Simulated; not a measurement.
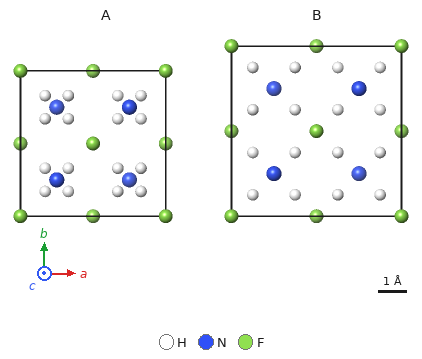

Two geometries of solid H$_{4}$NF (built on the HoCdCu4 type) (coarse preliminary run), drawn at one scale. One is the start of a relaxation, the other its converged end. The picture is a ball-and-stick view of the conventional cell (4 times the calculation's cell), seen along the c axis. Lengths and directions refer to the drawn axes.

The calculation used DFT r2SCAN, scalar-relativistic, plane waves, PAW. Settings: plane-wave cutoff 500 eV; k-point mesh 6 × 6 × 6; occupations gaussian; smearing width 0.1 eV; collinear spin; cell and atoms relaxed; force threshold 0.04 eV/Å; at most 70 steps.

Q: Which of the two is the end point?

A: Structure A is the relaxed one. Case: HoCdCu4 type (F-43m, No. 216). The energy falls by 603 meV per atom in 5 accepted moves (7 points after the start). Largest force component: 0.23 eV/Å at the start, 0.0078 eV/Å at the end. The pressure goes from −14.10 to −0.32 GPa. The line search rejected the trial step at point 4 of the run, counted from 0. At 1 point the geometry stayed and the basis and grid were re-selected for the new cell (energy shift of 1.7 meV per atom at most each time). The largest moves relative to the cell, 0.40 Å, are those of H atoms. N and F stay in place. Cell: a = b = c 6.147 → 5.251 Å (−14.6 %). Volume −37.7 %. The space group stays F-43m (No. 216). The run took 98 s on 1 thread of Arm Neoverse V1 (shared host), peak memory 0.47 GiB.

Limits of the set-up: without a dispersion correction the spacing of layers or molecules that only dispersion holds together is unreliable.
